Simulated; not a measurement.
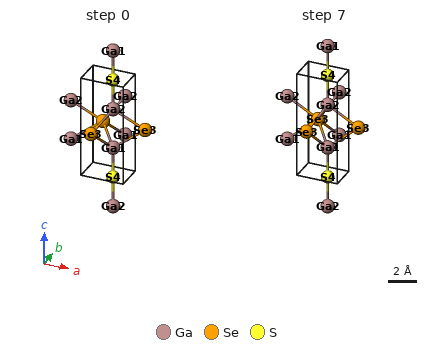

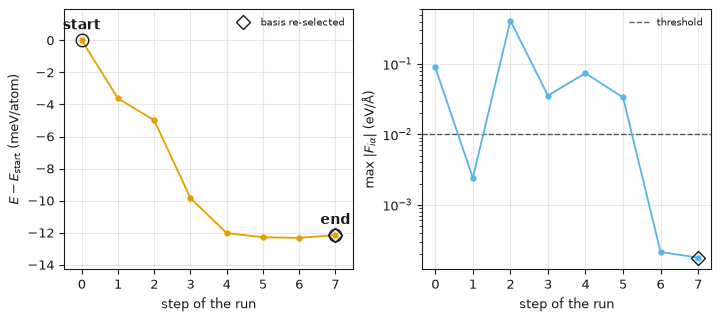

First and last geometry of a relaxation of a crystal of Ga$_{2}$SeS (a generated structure, set up in P-6m2), with the history of the run. Style: ball-and-stick. Shown: the cell of the calculation, slightly off an axis.

Method: DFT PBE, scalar-relativistic, plane waves, PAW. Settings: plane-wave cutoff 420 eV; k-point mesh 12 × 12 × 6; occupations gaussian; smearing width 0.1 eV; no spin polarisation; cell and atoms relaxed; force threshold 0.01 eV/Å; at most 80 steps.

### What do the curves and the structures tell?

It converged. The largest moves relative to the cell, 0.093 Å, are those of Ga1 and Ga2. Ga1 goes along −c. S and Se stay in place. The volume changes by −4.3 %, with a = b 4.202 → 4.021 Å (−4.3 %), c 7.369 → 7.701 Å (+4.5 %). Among the contacts that change: Ga1–S4 2.224 → 2.231 Å. Bond angles that change, for instance: Ga1–Se3–Ga2 62.1° → 69.8°, Ga1–Se3–Ga1 95.8° → 90.5°, Se3–Ga1–Se3 95.8° → 90.5°. The space group stays P-6m2 (No. 187). Over 6 accepted moves (7 points after the start) the energy falls by 12.1 meV per atom. The largest force component goes from 0.09 to 0.00018 eV/Å. The pressure goes from 0.35 to 0.00 GPa. At 1 point the geometry stayed and the basis and grid were re-selected for the new cell (energy shift of 0.2 meV per atom at most each time). Cost: 100 s on 1 thread of Intel(R) Xeon(R) 6975P-C (Granite Rapids), on a shared host, peak memory 0.53 GiB.

```json
{"step": "0", "E − E(0), meV/atom": "0.00", "largest force component, eV/Å": "0.0895", "pressure, GPa": "0.35", "volume, Å³/atom": "28.177", "note": ""}
{"step": "1", "E − E(0), meV/atom": "-3.63", "largest force component, eV/Å": "0.0024", "pressure, GPa": "-0.06", "volume, Å³/atom": "28.277", "note": ""}
{"step": "2", "E − E(0), meV/atom": "-4.99", "largest force component, eV/Å": "0.4143", "pressure, GPa": "-0.98", "volume, Å³/atom": "27.623", "note": ""}
{"step": "3", "E − E(0), meV/atom": "-9.84", "largest force component, eV/Å": "0.0357", "pressure, GPa": "-0.24", "volume, Å³/atom": "27.775", "note": ""}
{"step": "4", "E − E(0), meV/atom": "-12.02", "largest force component, eV/Å": "0.0742", "pressure, GPa": "-0.28", "volume, Å³/atom": "27.231", "note": ""}
{"step": "5", "E − E(0), meV/atom": "-12.28", "largest force component, eV/Å": "0.0336", "pressure, GPa": "0.11", "volume, Å³/atom": "26.942", "note": ""}
{"step": "6", "E − E(0), meV/atom": "-12.32", "largest force component, eV/Å": "0.0002", "pressure, GPa": "-0.01", "volume, Å³/atom": "26.960", "note": ""}
{"step": "7", "E − E(0), meV/atom": "-12.15", "largest force component, eV/Å": "0.0002", "pressure, GPa": "0.00", "volume, Å³/atom": "26.960", "note": "same geometry, new basis"}
```
